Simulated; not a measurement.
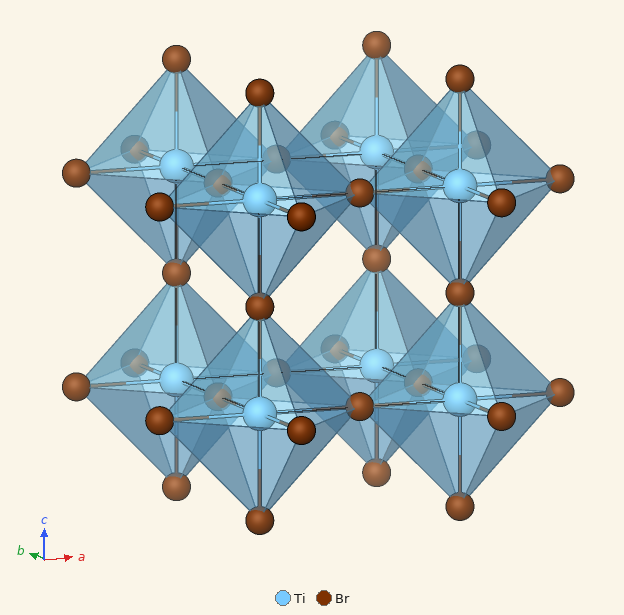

The figure gives a polyhedral picture of the atoms, viewed slightly off an axis. The edges of the conventional unit cell are marked. Some neighbours outside the box are added.

TiBr3, ReO₃ type, space group Pm-3m (No. 221), a = 5.144 Å, b = 5.144 Å, c = 5.144 Å, α = 90.00°, β = 90.00°, γ = 90.00°. Source of the structure: a structure type filled with these elements by a generator (whether the compound takes this form wasn't checked). Earlier steps of the study, as a rule a relaxation of our own, may have changed the cell and positions, so they can lie some per cent off the listed ones. It was the input of a calculation with the program.

This one geometry was computed with an electronic-structure code (DFT, plane waves, PAW) at four levels of theory: PBE, PBE with spin-orbit coupling, PBEsol and LDA.

> Which level gives the highest pressure at this volume, and what does that say about its equilibrium volume?

Highest: PBE (0.0 GPa) and PBE with spin-orbit coupling (0.0 GPa), which points to the largest equilibrium volume. Lowest, with the smallest volume: LDA (-3.5 GPa). Levels within 0.5 GPa of each other can't be told apart.

> How does the band gap change with the level of theory?

All levels give a metal.

> Collect the results in a table.

| level | cutoff (eV) | k-mesh of the run's cell | gap (eV) | pressure (GPa) | absolute moment (μB/atom) |
| --- | --- | --- | --- | --- | --- |
| PBE | 420 | 6×6×6 | metal | 0.0 | 0.28 |
| PBE with spin-orbit coupling | 420 | 6×6×6 | metal | 0.0 | 0.28 |
| PBEsol | 420 | 6×6×6 | metal | -2.1 | 0.23 |
| LDA | 420 | 6×6×6 | metal | -3.5 | 0.22 |

Gaps are taken on the k-mesh, the band path or extra points of each run.

Wall-clock times with 4 atoms in the input: LDA single point, 5 s; PBE single point, 6.7 s; PBEsol single point, 36 s; PBE single point with spin-orbit coupling, 56 s. They ran on 2 threads of Arm Neoverse V2. Launch command: `dft run input.yaml --threads 2 --pin off --max-ram 2662MiB --backend cpu --events-out ev --progress --plain --runs-dir out`. This isn't a like-for-like benchmark. The hosts were shared, so the times are rough. The program was a development build.
